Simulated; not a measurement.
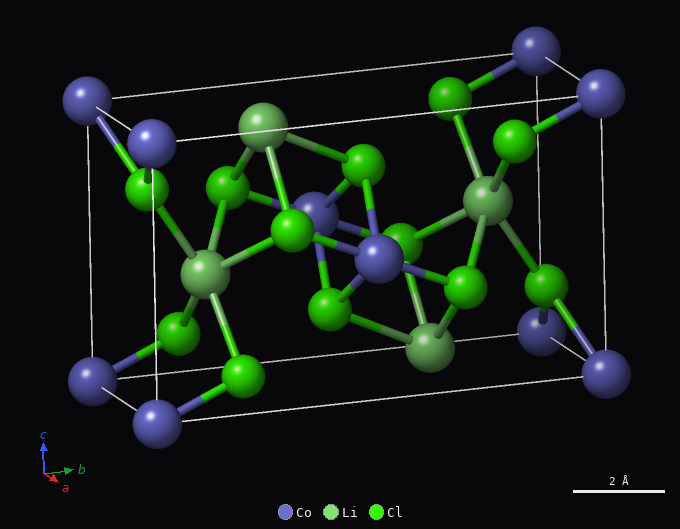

Ball-and-stick drawing of the structure, looking slightly off an axis. The edges of the simulation cell are marked.

```yaml
crystal:
  lattice:
    - [3.75932, 0.00000, 0.00000]
    - [0.00000, 10.72214, 0.00000]
    - [-0.31627, 0.00000, 6.35310]
  atoms:
    - { symbol: Co, position: [0.00000, 0.00000, 0.00000] }
    - { symbol: Co, position: [0.00000, 0.50000, 0.50000] }
    - { symbol: Li, position: [0.51280, 0.18260, 0.42720] }
    - { symbol: Li, position: [0.48720, 0.68260, 0.07280] }
    - { symbol: Li, position: [0.48720, 0.81740, 0.57280] }
    - { symbol: Li, position: [0.51280, 0.31740, 0.92720] }
    - { symbol: Cl, position: [0.56270, 0.45070, 0.26190] }
    - { symbol: Cl, position: [0.43730, 0.95070, 0.23810] }
    - { symbol: Cl, position: [0.43730, 0.54930, 0.73810] }
    - { symbol: Cl, position: [0.56270, 0.04930, 0.76190] }
    - { symbol: Cl, position: [0.00610, 0.19220, 0.13670] }
    - { symbol: Cl, position: [0.99390, 0.69220, 0.36330] }
    - { symbol: Cl, position: [0.99390, 0.80780, 0.86330] }
    - { symbol: Cl, position: [0.00610, 0.30780, 0.63670] }
```

Method: DFT, PAW plane waves, PBE; wavefunction cutoff 420 eV, a 5×2×3 mesh of k-points, Fermi-Dirac smearing of 0.1 eV, collinear spins. The state is ferromagnetic.

> What are the atomic charges by Bader's partition?

Li +0.91 e; Co +0.93 e; Cl -0.72 to -0.66 e.

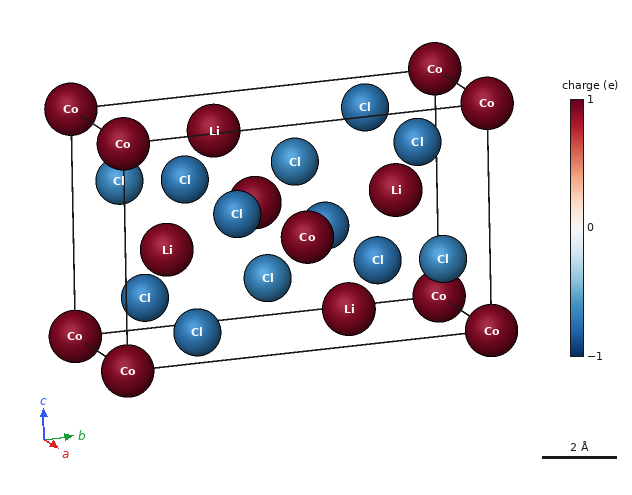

The atoms coloured by those charges.

The geometry is that of a generated cell, made by putting these elements into a known structure type (the compound may or may not exist in this form), without relaxation. It went into a calculation with the program.

The run behind this (14 atoms in its input) took 65 s (wall time) on 2 threads (processor not recorded). The program was a development build.
